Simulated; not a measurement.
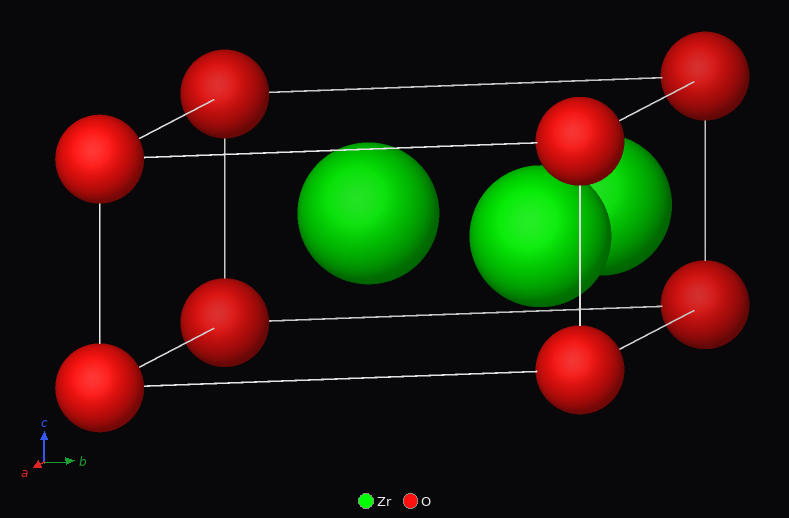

This spheres-only model is shown slightly off an axis. The edges of the simulation cell are marked.

Here is the input:
```yaml
crystal:
  lattice:
    - [6.1419303329, 0.0, 0.0]
    - [-3.0709651665, 5.3190676965, 0.0]
    - [0.0, 0.0, 2.8444831507]
  atoms:
    - { symbol: Zr, position: [0.1718900934, 0.8281099066, 0.5] }
    - { symbol: Zr, position: [0.1718900934, 0.3437801867, 0.5] }
    - { symbol: Zr, position: [0.6562198133, 0.8281099066, 0.5] }
    - { symbol: O, position: [0.0, 0.0, 0.0] }
basis:
  ecutwfc: 420
kpoints:
  mp_grid: { grid: [12, 12, 16] }
  band_path:
    path:
      - [[0.0, 0.0, 0.0], [0.5, 0.0, 0.0], [0.33333333, 0.33333333, 0.0], [0.0, 0.0, 0.0], [0.0, 0.0, 0.5], [0.5, 0.0, 0.5], [0.33333333, 0.33333333, 0.5], [0.0, 0.0, 0.5]]
      - [[0.5, 0.0, 0.5], [0.5, 0.0, 0.0]]
      - [[0.33333333, 0.33333333, 0.5], [0.33333333, 0.33333333, 0.0]]
    npoints: 14
hamiltonian:
  xc: pbe
scf:
  occupations: { method: gaussian, width: 0.1 }
  n_extra_bands: 10
output:
  forces: true
  stress: true
  eigenvalues: true
  populations: true
  dos: { projected: true, de: 0.02, nscf_kmesh: { grid: [15, 15, 20] } }
  bader: true
  write_density: true
  write_potential: true
  elf: true
  volumetric_format: npy
```
Run as:
```sh
dft run input.yaml --threads 1 --pin off --max-ram 2560MiB --backend cpu --events-out ev --progress --plain --runs-dir out
```

Computational set-up: DFT PBE, scalar-relativistic, plane waves, PAW, a kinetic-energy cutoff of 420 eV, k-mesh 12×12×16, Gaussian smearing of 0.1 eV, no spin polarisation.

Question: What does a Bader analysis give?

Answer: Zr +0.48 e; O -1.45 e.

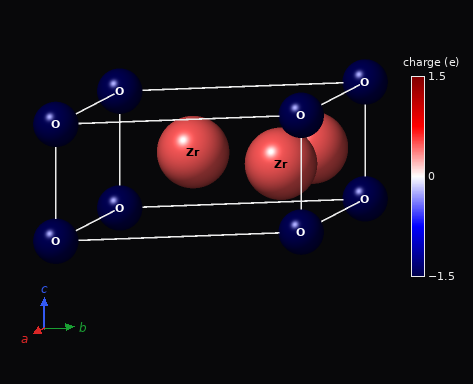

The atoms coloured by those charges.

The structure was taken from a random cell made by a generator, so it need not be a real form of the compound. Earlier steps of the study may have refined or changed the cell and positions. It was run through an electronic-structure code as a DFT input.

Timing: the PBE single point behind this (4 atoms in its input) took 2.4 min (wall time) on one thread of Arm Neoverse V2, with a peak memory of 0.78 GiB. The host was shared with other jobs. The program was a development build.
